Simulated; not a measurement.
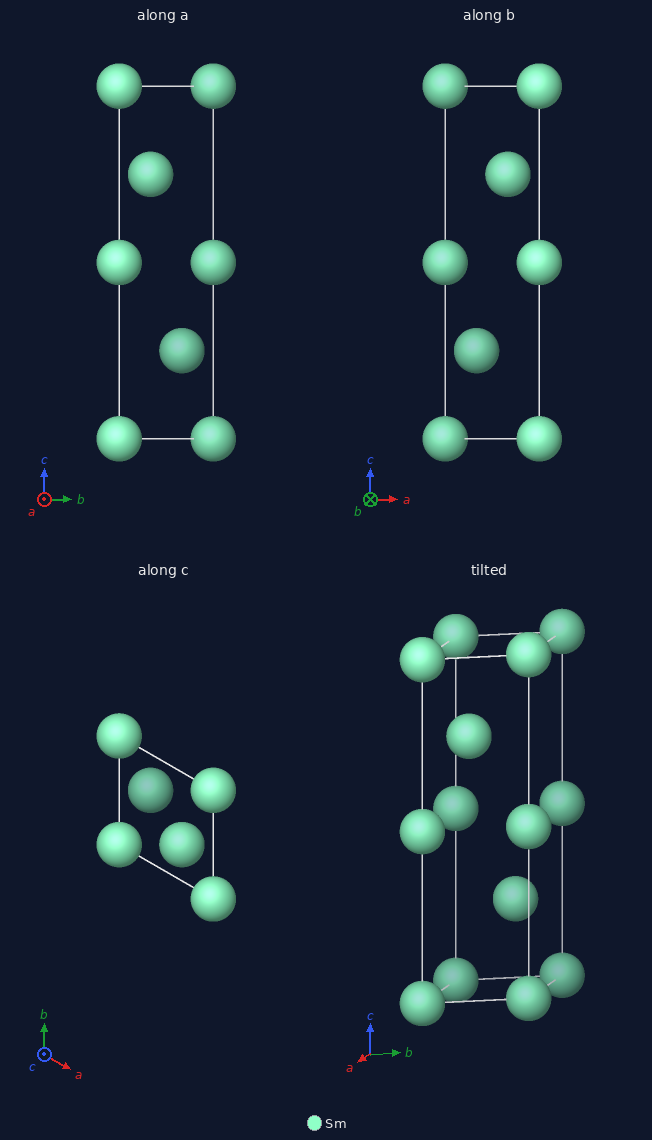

Spheres-only model, viewed along the a axis, along the b axis, along the c axis and slightly off an axis. Atoms at the boundary of the conventional unit cell (the box) are drawn once for each face, edge or corner they touch.

Lattice parameters: a = 3.831 Å, b = 3.831 Å, c = 12.434 Å, α = 90.00°, β = 90.00°, γ = 120.00°.

Q: Transcribe the picture into a table of Wyckoff sites.

A: Space group P6_3/mmc (No. 194).
| atom | site | x | y | z |
| --- | --- | --- | --- | --- |
| Sm | 2a | 0.0000 | 0.0000 | 0.0000 |
| Sm | 2c | 0.3333 | 0.6667 | 0.2500 |

Starting structure: a structure type filled with this element by a generator (whether the element takes this form wasn't checked). The cell was then strained or its atoms displaced on purpose. It was relaxed at fixed volume with DFT r2SCAN, scalar-relativistic, plane waves, PAW.

The r2SCAN fixed-volume relaxation behind this (4 atoms in its input) took 4 min of wall time on 4 threads (processor not recorded). The program was a development build.
